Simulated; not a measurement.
Geometry relaxation, with input and output: Ti (part 2 of 2)

The same run, continued: Ti (Fd-3m, 2 atoms in the cell); DFT, LDA, PAW with the program's default frozen-core files, scalar-relativistic, no spin polarisation; cutoff 420 eV, 14×14×14 k-mesh, Fermi–Dirac smearing of 0.1 eV. The structure was built on a prototype by a generator; it need not be a known phase. Its volume is 0.65 times that of the source entry. It belongs to a series of runs on one base structure; here: diamond relaxed under pressure, PAW files.

Geometry of the input (Å; fractional positions):
```
0.0000  2.1869  2.1869
2.1869  0.0000  2.1869
2.1869  2.1869  0.0000
Ti -0.1250  -0.1250  -0.1250
Ti 0.1250  0.1250  0.1250
```

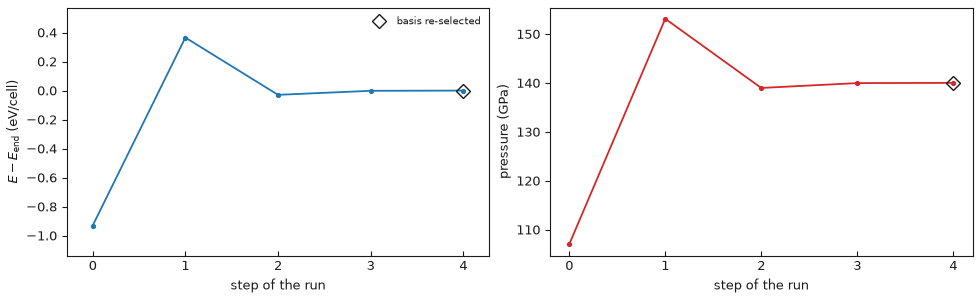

Figure 1. Progress of the relaxation, step by step (the first geometry is step 0 here and step 1 in the log).

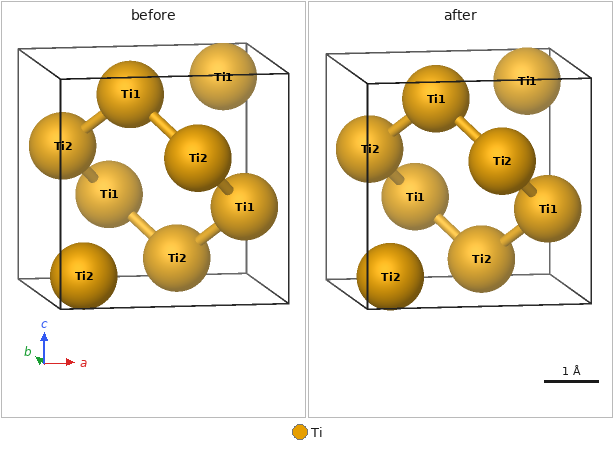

Figure 2. Before (left) and after (right) the relaxation, at one scale (ball-and-stick view of the cell 4 times as large as that of the calculation, set on its symmetry axes, seen slightly off an axis). No atom moves by more than 0.005 Å relative to the cell. The volume changes by −5.8 %, with a = b = c 4.374 → 4.288 Å (−2.0 %). Distances before and after: Ti1–Ti2 1.894 → 1.857 Å. The space group stays Fd-3m (No. 227). Over 3 geometry steps the energy rises by 0.929 eV per cell of the calculation. All forces vanish by symmetry, so only the cell relaxes. The pressure goes from 107.01 to 140.02 GPa. A last SCF at the same geometry on a re-selected plane-wave basis shifts the energy by +1.6 meV per cell of the calculation. (Atoms are counted from 1 in the order of the input.)

```
basis re-selected at this cell: Δ(F+E_penalty+E_count) = +1.555e-3 eV, ΔP = +0.049 GPa vs the last step (what re-selecting the basis moved, of the pressure what is left beyond the Pulay correction that the steps carried, after the strain that the cell walked since its last selection, with what the two solves' SCF thresholds leave and, on support functions, any second-order correction that the steps lacked; it is no measure of the basis error at this ecutwfc). This SCF's stress stands 2.17e-2 GPa from its target on what of the cell is left free (relax.cell.stress_tol is 7.00e-2 GPa) and its largest allowed force component is 5.18e-16 eV/Å (relax.f_tol is 5.00e-3 eV/Å): within both
SCF converged after 6 iterations
Free energy (F): -4892.209222 eV
Harris-Foulkes:  -4892.209222 eV  (|F-HF|=9.09e-13)
Internal energy: -4892.139507 eV  (E = F + TS)
E sigma→0 (E₀):  -4892.174364 eV
Entropy (-TS):   -0.069715 eV (-34.857 meV/atom)
Fermi energy:    24.356769 eV
--- Per-component energies (eV) ---
  E_band       = -56.783367
  E_kinetic    = 599.604697
  E_local      = -1351.438992  (includes V_loc(G=0)·N_el)
  E_nonlocal   = 46.470065
  E_hartree    = 640.673610
  E_xc         = -204.111004
  E_vxc        = -257.631998  (∫ρ·V_xc dr)
  E_paw        = -2018.822128  (= ΣΔE_a)
  E_vpaw       = -375.134535  (= ΣTr[D̂ρ^β])
  E_aug_tail   = 0.000182  (compensation charges beyond the density's cutoff)
  E_ewald      = -2605.167837
  E_core_change = 0.651901  (= ΣΔE_core)
  E_smearing   = -0.069715  (= −TS)
  E_closure    = 0.000000  (closes the sum)
  Σ components = -4892.209222   (vs F -4892.209222, Δ=0.00e0)
--- Forces (eV/Å), atoms counted from 1 ---
  atom   1  Ti     0.00000000     0.00000000    -0.00000000
  atom   2  Ti    -0.00000000    -0.00000000     0.00000000
  max |Σ_I F_I| component: 2.22e-16 eV/Å
--- Stress (GPa, compression-positive) ---
      140.021673      -0.000000      -0.000000
       -0.000000     140.021673      -0.000000
       -0.000000      -0.000000     140.021673
  P = ⅓ Tr σ = 140.0217 GPa (1400.217 kbar)
--- Band table (eV; the first three rows and the last of 104) ---
  k-point 0: bands = ["-34.1289", "-28.5602", "-10.4370", "-10.4370", "-10.4370", "-6.3919", "-6.3919", "-6.3919", "18.0607", "20.8268", "20.8268", "23.9900", "23.9900", "23.9900", "28.6361", "28.6361"]
  k-point 1: bands = ["-34.0865", "-28.6292", "-10.4770", "-10.4770", "-10.4415", "-6.3540", "-6.3404", "-6.3404", "18.2225", "20.7324", "20.7324", "23.9639", "24.1747", "24.1747", "28.3750", "28.5496"]
  k-point 2: bands = ["-33.9626", "-28.8274", "-10.5840", "-10.5840", "-10.4599", "-6.2395", "-6.2015", "-6.2015", "18.6578", "20.5501", "20.5501", "23.9578", "24.5589", "24.5589", "27.6290", "28.3718"]
  k-point 103: bands = ["-31.6756", "-31.6756", "-11.9079", "-11.9079", "-7.9091", "-7.9091", "-4.6130", "-4.6130", "18.3409", "18.3409", "23.6237", "23.6237", "26.2569", "26.2569", "28.2094", "28.2094"]
--- Relaxed structure (4 steps of the walk, 4 accepted, 1 SCFs on fresh bases) ---
  F+E_penalty+E_count = -4892.20922152 eV   max|allowed force component| = 5.181e-16 eV/Å   (the final SCF, on the basis selected at the relaxed cell)
  cell:  # Å, volume = 19.7046 Å³
    - [-1.7961186415956954e-33, 2.143775395959406, 2.143775395959406]
    - [2.143775395959406, -2.547686016447779e-35, 2.143775395959406]
    - [2.143775395959406, 2.143775395959406, 7.260905146876216e-34]
  atoms:
    - { symbol: Ti, position: [-0.125, -0.125, -0.125] }
    - { symbol: Ti, position: [0.125, 0.125, 0.125] }
```

File rho_z.tsv:
```
# z_ang	rho[e/angstrom^3]
# format = dft-planar-average/11
# lattice	-0.000000000	2.143775396	2.143775396
# lattice	2.143775396	-0.000000000	2.143775396
# lattice	2.143775396	2.143775396	0.000000000
# sites	2
# site	22	-0.535943849	-0.535943849	-0.535943849
# site	22	0.535943849	0.535943849	0.535943849
0.000000	2.167991e0
0.126323	2.126474e0
0.252646	2.014137e0
0.378970	1.856377e0
0.505293	1.671223e0
0.631616	1.460940e0
0.757939	1.223356e0
0.884262	9.709889e-1
1.010585	7.341252e-1
1.136909	5.438310e-1
1.263232	4.162757e-1
1.389555	3.493249e-1
1.515878	3.296421e-1
1.642201	3.493249e-1
1.768524	4.162757e-1
1.894848	5.438310e-1
2.021171	7.341252e-1
2.147494	9.709889e-1
2.273817	1.223356e0
2.400140	1.460940e0
2.526464	1.671223e0
2.652787	1.856377e0
2.779110	2.014137e0
2.905433	2.126474e0
```

Trajectory as extended XYZ (Å, eV, eV/Å), 5 frames, from step=1 to step=5:
```
2
Lattice="0.0000 2.1869 2.1869 2.1869 0.0000 2.1869 2.1869 2.1869 0.0000" Properties=species:S:1:pos:R:3:forces:R:3 step=1 energy=-4893.13931 pressure_GPa=107.01
Ti   -0.5467   -0.5467   -0.5467    0.0000   0.0000   0.0000
Ti    0.5467    0.5467    0.5467    0.0000   0.0000   0.0000
2
Lattice="0.0000 2.1291 2.1291 2.1291 0.0000 2.1291 2.1291 2.1291 0.0000" Properties=species:S:1:pos:R:3:forces:R:3 step=2 energy=-4891.84384 pressure_GPa=153.12
Ti   -0.5323   -0.5323   -0.5323    0.0000   0.0000   0.0000
Ti    0.5323    0.5323    0.5323    0.0000   0.0000   0.0000
2
Lattice="0.0000 2.1449 2.1449 2.1449 0.0000 2.1449 2.1449 2.1449 0.0000" Properties=species:S:1:pos:R:3:forces:R:3 step=3 energy=-4892.23855 pressure_GPa=138.98
Ti   -0.5362   -0.5362   -0.5362    0.0000   0.0000   0.0000
Ti    0.5362    0.5362    0.5362    0.0000   0.0000   0.0000
2
Lattice="0.0000 2.1438 2.1438 2.1438 0.0000 2.1438 2.1438 2.1438 0.0000" Properties=species:S:1:pos:R:3:forces:R:3 step=4 energy=-4892.21078 pressure_GPa=139.97
Ti   -0.5359   -0.5359   -0.5359    0.0000   0.0000   0.0000
Ti    0.5359    0.5359    0.5359    0.0000   0.0000   0.0000
2
Lattice="0.0000 2.1438 2.1438 2.1438 0.0000 2.1438 2.1438 2.1438 0.0000" Properties=species:S:1:pos:R:3:forces:R:3 step=5 energy=-4892.20922 pressure_GPa=140.02
Ti   -0.5359   -0.5359   -0.5359    0.0000   0.0000   0.0000
Ti    0.5359    0.5359    0.5359    0.0000   0.0000   0.0000
```

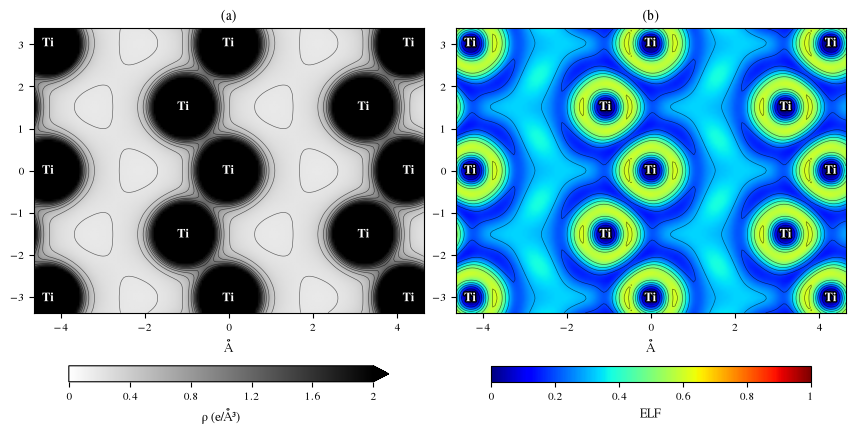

Figure 3. (a) valence charge density (pseudo); (b) ELF on the (101) plane of the conventional cell. Atoms in the plane: Ti. Ti–Ti (1.86 Å): ρ at the midpoint is about 1.1 e/Å³; the ELF is about 0.20 at the midpoint; no shared electron pair. Away from the nuclei the density in this plane falls to 0.18 e/Å³ at its lowest. The strong features right at Ti lie inside the PAW spheres (semicore, d or f shells) and say nothing about bonding. The plotted fields are those of the smooth pseudo-waves, so they aren't physical inside the PAW spheres.

Key numbers:

| quantity | value |
| --- | --- |
| outcome | converged |
| space group (tolerance 0.01 Å) | Fd-3m (227) |
| electrons treated | 24 |
| free energy | −4892.2092 eV |
| Fermi energy | 24.357 eV |
| pressure | 140.02 GPa |
| final volume | 19.70 Å³ |
| largest force (length of the vector) at the end | under 0.001 eV/Å |
| final cell | a = 3.032 Å, b = 3.032 Å, c = 3.032 Å, α = 60.00°, β = 60.00°, γ = 60.00° |
| wall time | 14 s |
| peak memory | 0.32 GiB |

The cell was relaxed to the target pressure of the input; what is minimised is then the enthalpy E + pV.

Hardware used: one thread of Arm Neoverse V1. The host was shared with other jobs. The program was a development build.
